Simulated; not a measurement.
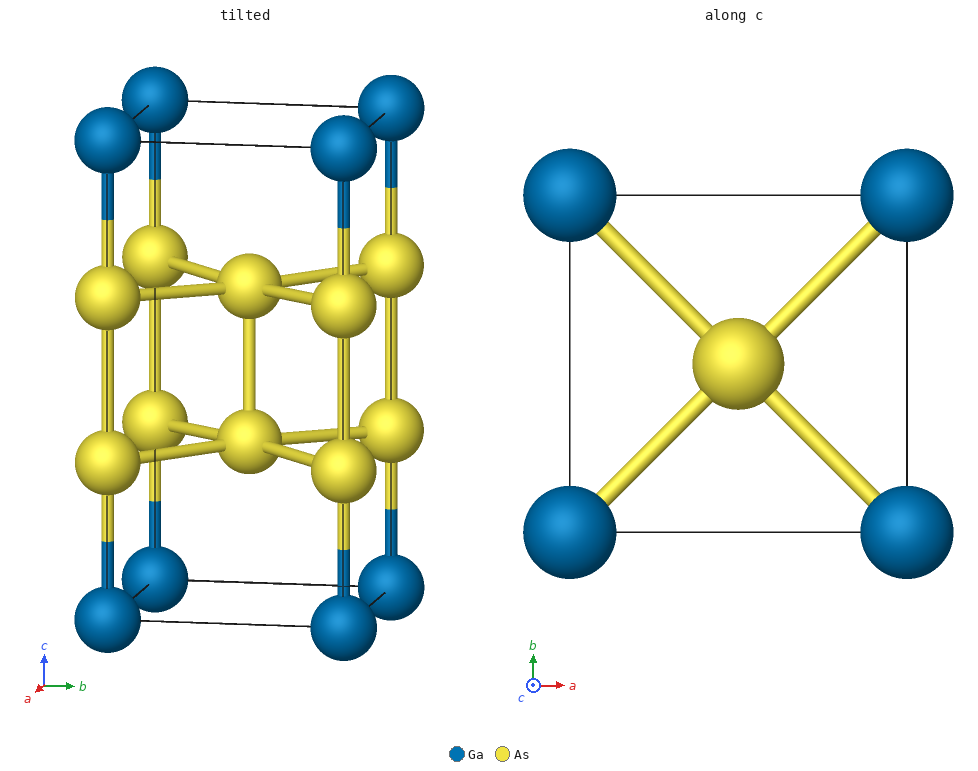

This ball-and-stick model is shown slightly off an axis and along the c axis. The parallelepiped is the conventional unit cell. Cell: a = 3.89 Å, b = 3.89 Å, c = 7.85 Å, α = 90.00°, β = 90.00°, γ = 90.00°.

Provenance: a random cell made by a generator, so it need not be a real form of the compound. Earlier steps of the study, as a rule a relaxation of our own, may have changed the cell and positions, so they can lie some per cent off the listed ones. A calculation with the program used it as input.

Q: State composition, symmetry and coordination.

A: The compound is GaAs$_{4}$. Its lattice is primitive tetragonal, its space group P4/mmm (No. 123). With Z = 1, the cell contains 1 Ga, 4 As. Numbers of contacts at bonding distance: Ga 2 and As 5 to 6 (mean 5.5).

Setup: DFT PBE, scalar-relativistic, plane waves, PAW; a 420 eV plane-wave basis, k-mesh 10×10×6, Gaussian smearing of 0.1 eV, no spin polarisation.

Q: Does it come out as a metal, or with a gap?

A: No gap: in this calculation bands cross the Fermi level.

Q: What does a Bader analysis give?

A: Ga +0.32 e; As -0.12 to -0.04 e.

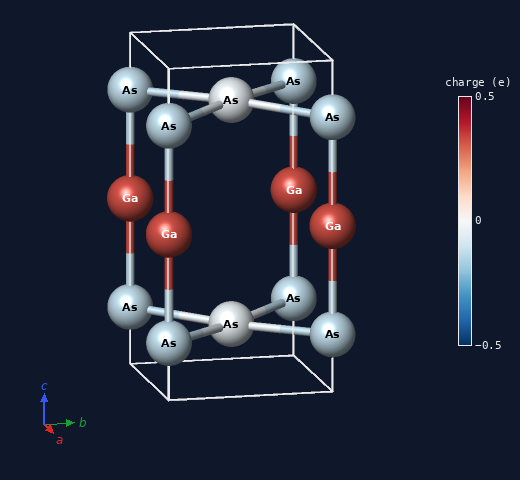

The atoms coloured by those charges. The run's cell of 5 atoms is drawn, so axes and origin can differ from the first picture.

Q: Has the structure come to rest?

A: Yes. The largest force is 0.01 eV/Å. The pressure is 0.0 GPa, close to zero.

Timing: the PBE single point behind this (5 atoms in its input) needed 3.7 min of wall time on one thread of Intel Xeon at 2.5 GHz (Skylake/Cascade Lake), with a peak memory of 0.78 GiB. The command was `dft run input.yaml --threads 1 --pin off --max-ram 2560MiB --backend cpu --events-out ev --progress --plain --runs-dir out`. The host was shared with other jobs. The program was a development build.
